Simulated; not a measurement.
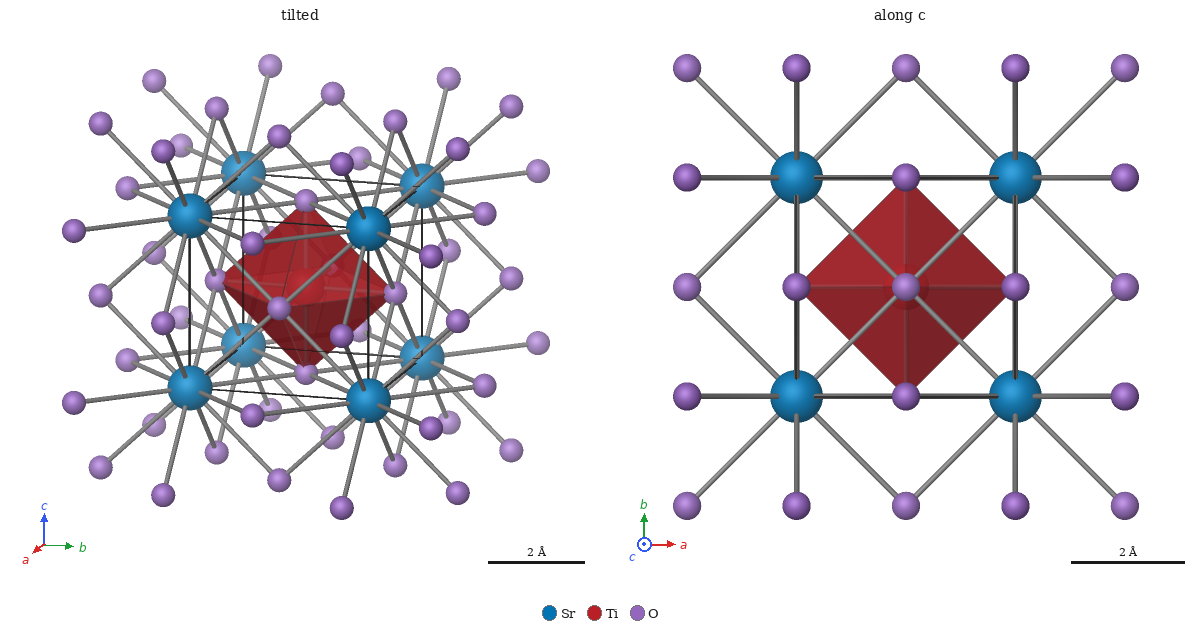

View slightly off an axis and along the c axis, drawn as a polyhedral model. The edges of the conventional unit cell are marked. Some atoms of the next cells are drawn as well.

SrTiO3, space group P4/mmm (No. 123), a = 3.907 Å, b = 3.907 Å, c = 3.712 Å, α = 90.00°, β = 90.00°, γ = 90.00°. Origin of the cell: a structure type filled with these elements by a generator (whether the compound takes this form wasn't checked). The cell was then strained or its atoms displaced on purpose. It went into a calculation with the program.

This one geometry was computed with an electronic-structure code (DFT, plane waves, PAW) at three levels of theory: HSE06, r2SCAN and PBE. It was relaxed with r2SCAN and then strained.

### Which level gives the highest pressure at this volume, and what does that say about its equilibrium volume?

Highest: PBE (15.7 GPa), which points to the largest equilibrium volume. Lowest, with the smallest volume: HSE06 (9.8 GPa). Levels within 0.5 GPa of each other can't be told apart.

### How does the band gap change with the level of theory?

PBE: a gap of 1.90 eV, indirect; r2SCAN: a gap of 2.29 eV, indirect; HSE06: a gap of 3.38 eV, indirect.

### Collect the results in a table.

| level | cutoff (eV) | k-mesh of the run's cell | gap (eV) | pressure (GPa) |
| --- | --- | --- | --- | --- |
| HSE06 | 420 | 4×4×4 | 3.38 | 9.8 |
| r2SCAN | 500 | 8×6×6 | 2.29 | 11.8 |
| PBE | 420 | 8×6×6 | 1.90 | 15.7 |

Gaps are taken on the k-mesh, the band path or extra points of each run.

Wall-clock times with 5 atoms in the input: PBE single point, 5.4 s; r2SCAN single point, 12 s; HSE06 single point, 73 s. They ran on 2 threads (processor not recorded). This isn't a like-for-like benchmark. The program was a development build.
